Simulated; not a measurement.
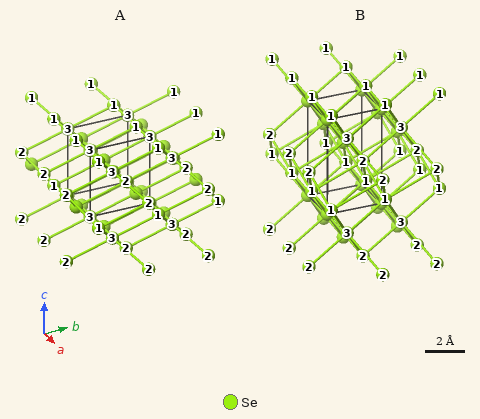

Two geometries of a crystal of Se (a generated structure, set up in C2/m), drawn at one scale. One is the start of a relaxation, the other its converged end. Style: ball-and-stick. Shown: the cell of the calculation, repeated 2 × 1 × 1 with one cell outlined, slightly off an axis.

The calculation used DFT, PAW plane waves, r2SCAN. Set-up: plane-wave cutoff 500 eV; k-point mesh 5 × 5 × 5; occupations fermi dirac; smearing width 0.1 eV; no spin polarisation; cell and atoms relaxed; at most 60 steps.

Which geometry has the lower energy?

Answer. Structure B is the relaxed one. The start is a swapped structure. The largest moves relative to the cell, 0.22 Å, are those of Se1 and Se2. Se2 goes along [1 2 −1]. The volume changes by +13.1 %, with a 4.349 → 3.836 Å (−11.8 %), b 4.450 → 3.991 Å (−10.3 %), c 3.631 → 5.167 Å (+42.3 %), α 91.6° → 92.5°, γ 119.2° → 118.7°. Some distances before and after: Se1–Se2 2.976 → 3.168 Å, Se1–Se2 (another image) 2.786 → 2.600 Å, Se1–Se3 2.845 → 3.022 Å, Se1–Se3 (another image) 2.744 → 2.682 Å. Among the angles between lasting bonds that change: Se2–Se1–Se3 79.0° → 100.9°, Se2–Se1–Se2 102.6° → 95.1°. The space group stays C2/m (No. 12). The energy falls by 0.588 eV per cell of the calculation in 16 accepted moves (20 points after the start). The largest force component goes from 0.25 to 0.0074 eV/Å. The pressure goes from 2.00 to 0.00 GPa. The line search rejected the trial steps at points 7, 10 of the run, counted from 0. The SCF was repeated twice at an unchanged geometry on a basis and grid sized afresh for the cell, which shifted the energy by 24.5 meV per cell of the calculation at most.

Timing: the run behind this (3 atoms in its input) took 2.3 min (wall time) on 2 threads of Arm Neoverse V2, with a peak memory of 0.56 GiB. Command: `dft run input.yaml --threads 2 --pin off --max-ram 3584MiB --backend cpu --events-out ev --progress --plain --runs-dir out`. The host was shared, so the time is rough. The program was a development build.
